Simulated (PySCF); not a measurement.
System: C$_{5}$H$_{6}$···Ga (SMILES C1=CCC=C1.[Ga+]) (charge +1).

```csv
atom,x (Å),y (Å),z (Å)
C,-1.0983,0.7775,-0.5037
C,0.1774,1.2139,-0.2686
C,0.9955,0.0583,0.2118
C,0.0030,-1.0484,0.3721
C,-1.2062,-0.6226,-0.1070
H,-1.9098,1.3697,-0.9314
H,0.5772,2.2033,-0.4982
H,1.6651,0.2515,1.0756
H,1.7122,-0.2245,-0.5902
H,0.2490,-2.0577,0.7069
H,-2.1096,-1.2291,-0.1969
Ga,-0.7642,0.7616,2.2148
```

Geometry: PBE0-D3(BJ)/def2-SVP.

All numbers below come from DFT single point, gas phase, functional B3LYP (PySCF 2.14.0, density-fitted response routines).

**What can the converged electron density and electron localisation function tell about the bonding?**

C–C (1.37 Å): the density is about 2.2 e/Å³ at the midpoint; the ELF peaks at about 0.95 between the atoms; a covalent bond.
C–H (1.09 Å): the density is about 2.1 e/Å³ at the midpoint; the ELF climbs to about 1 towards the hydrogen, as it does in any bond to H (an ordinary covalent bond to hydrogen).
C–C (1.46 Å): the density is about 1.9 e/Å³ at the midpoint; the ELF peaks at about 0.95 between the atoms (localised, covalent bonding).

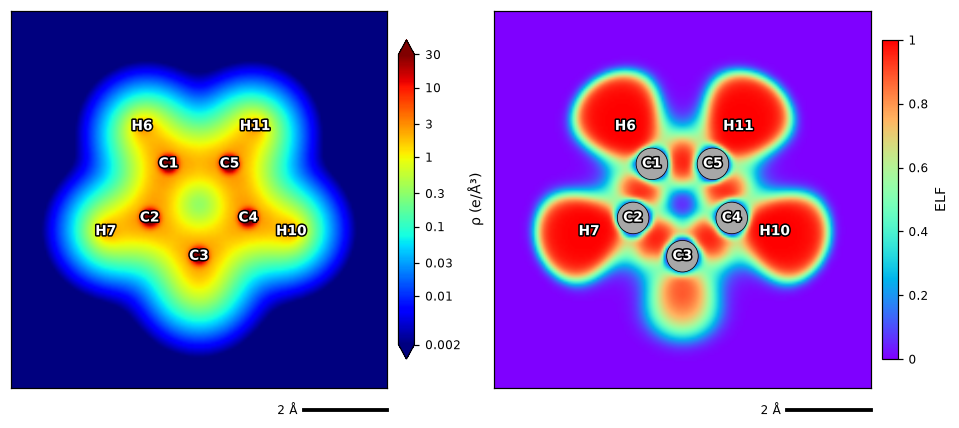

Computed electron density and electron localisation function on the plane of atoms C1, C5 and C4, in this order. Grey discs cover the atomic cores in the ELF map. 

Cost: the PySCF run behind this (12 atoms in its input) took 20 s of wall time on one thread of Arm Neoverse V2, with a peak memory of 0.75 GiB. The host was shared with other jobs, which can slow a run.
